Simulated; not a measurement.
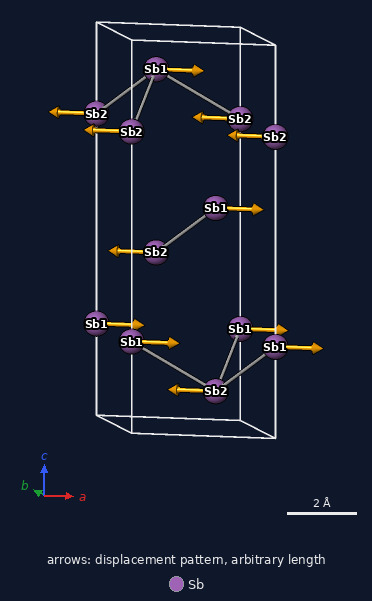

One vibrational mode of crystalline Sb (a generated structure) at the zone centre. The orange arrows give the relative displacements of the atoms. The picture is a ball-and-stick view of the conventional cell (3 times the calculation's cell), seen slightly off an axis. Lengths and directions refer to the drawn axes.

Theory: DFT PBE, scalar-relativistic, plane waves, PAW. (plane-wave cutoff 420 eV; k-point mesh 18 × 18 × 18; occupations fermi dirac; smearing width 0.15 eV; no spin polarisation)

The frequencies depend somewhat on the k-mesh and the smearing.

Give the symmetry, activity and frequency of this mode.

Answer. This is the E_g mode (doubly degenerate; one member of the set is drawn) at 99 cm⁻¹, the lowest optical level, Raman-active by symmetry. All motion is along a; atoms of one kind move against one another, with no net shift of their sublattice.

Cost: the PBE phonon run behind this needed 17 min of wall time on one thread of Arm Neoverse V1, with a peak memory of 2.1 GiB. The host was shared, so the time is rough. The program was a development build.
